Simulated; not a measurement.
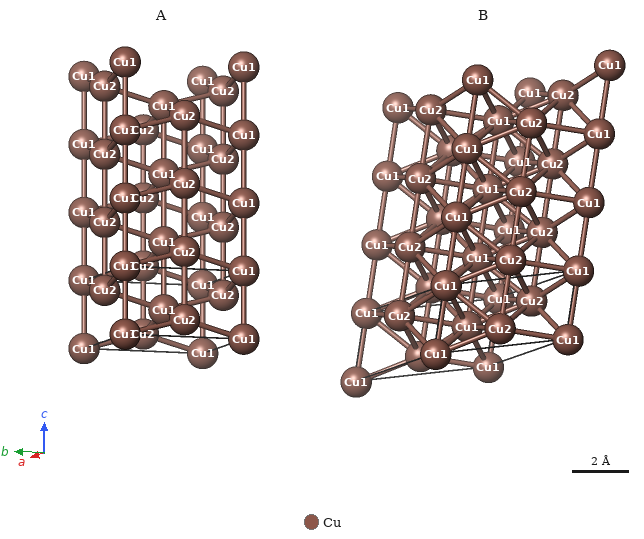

Two geometries of solid Cu (a generated structure, set up in I4_1/amd), drawn at one scale. One is the start of a relaxation, the other its converged end. A ball-and-stick model of the conventional cell (2 times the calculation's cell), repeated 1 × 1 × 4 with one cell outlined, seen from a free direction. Lengths and directions refer to the drawn axes.

Level of theory: DFT, LDA (PW92), plane waves (420 eV) with PAW, scalar-relativistic. (plane-wave cutoff 420 eV; k-point mesh 14 × 14 × 10; occupations fermi dirac; smearing width 0.1 eV; no spin polarisation; cell and atoms relaxed; force threshold 0.01 eV/Å; at most 60 steps)

Q: Which geometry has the lower energy?

A: Structure B is the relaxed one. Phase: beta-Sn type. The largest moves relative to the cell, 0.18 Å, are those of Cu1 and Cu2. Cu1 goes along [1 −1 0]. The drawn cell changes as follows: a = b 4.495 → 4.766 Å (+6.0 %), c 2.454 → 2.487 Å (+1.3 %), α 90.0° → 105.1°, β 90.0° → 105.1°, γ 90.0° → 53.8°; the volume changes by −12.1 %. Some distances before and after: Cu1–Cu1 3.407 → 2.489 Å, Cu1–Cu2 2.905 → 2.491 Å, Cu1–Cu2 (another image) 2.330 → 2.488 Å, Cu1–Cu1 (another image) 2.454 → 2.487 Å. New near contacts form: Cu1–Cu1 (3.41 → 2.49 Å), Cu2–Cu2 (3.41 → 2.49 Å). Bond angles that change, for instance: Cu2–Cu1–Cu2 94.0° → 146.3°, Cu2–Cu1–Cu2 94.0° → 60.0°, Cu2–Cu1–Cu2 94.0° → 109.6°. The space group (tolerance 0.01 Å) goes from I4_1/amd (No. 141) to P6_3/mmc (No. 194). After 25 accepted moves (28 points after the start) the energy has fallen by 379 meV per atom. The largest force component goes from 0.0012 to under 0.0001 eV/Å. Pressure: −5.16 GPa at the start and 0.00 GPa at the end. The SCF was repeated 3 times at an unchanged geometry on a basis and grid sized afresh for the cell, which shifted the energy by 48.0 meV per atom at most. The program noted that a PAW file was made for another functional than the run's.

Time and hardware: the run behind this (2 atoms in its input) took 1.8 min of wall time on 2 threads of Intel Xeon 6975P-C (Granite Rapids). The host was shared, so the time is rough. The program was a development build.
